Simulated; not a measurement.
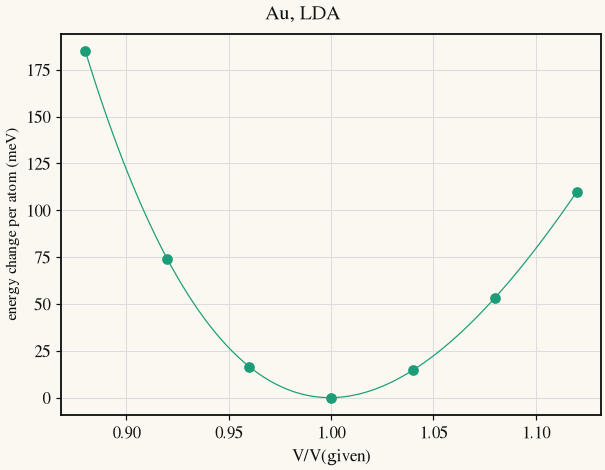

The picture above shows the energy change per atom against V/V(given) for Au, space group P6/mmm (No. 191).

Structure:
```
Au
1.0
     4.61174    0.00000    0.00000
    -2.30587    3.99388    0.00000
     0.00000    0.00000    2.75463
Au
3
Direct
  0.00000 0.00000 0.00000
  0.33333 0.66667 0.50000
  0.66667 0.33333 0.50000
```

How it was computed, with an electronic-structure code: plane-wave DFT, scalar-relativistic PAW made under PBE with cores redone for the functional, no dispersion; the given relaxed cell is scaled uniformly, energy at zero smearing counts from the unscaled cell, pressure at the given Fermi-Dirac smearing is positive in compression. Level: LDA, no spin polarisation.

wave cutoff 420 eV; smearing width 0.1 eV; k mesh 11×11×15.

V(given) is 16.91 Å³/atom.

**What equilibrium volume and bulk modulus follow from the curve?**

A third-order Birch–Murnaghan fit gives V0 = 16.90 Å³/atom, B0 = 185 GPa and B′ = 5.7.

Timing: 7 timed runs behind this (inputs of 3 atoms) took 5.2 to 8.7 s of wall time each (median 8 s), on 2 threads (processor not recorded). The program was a development build.
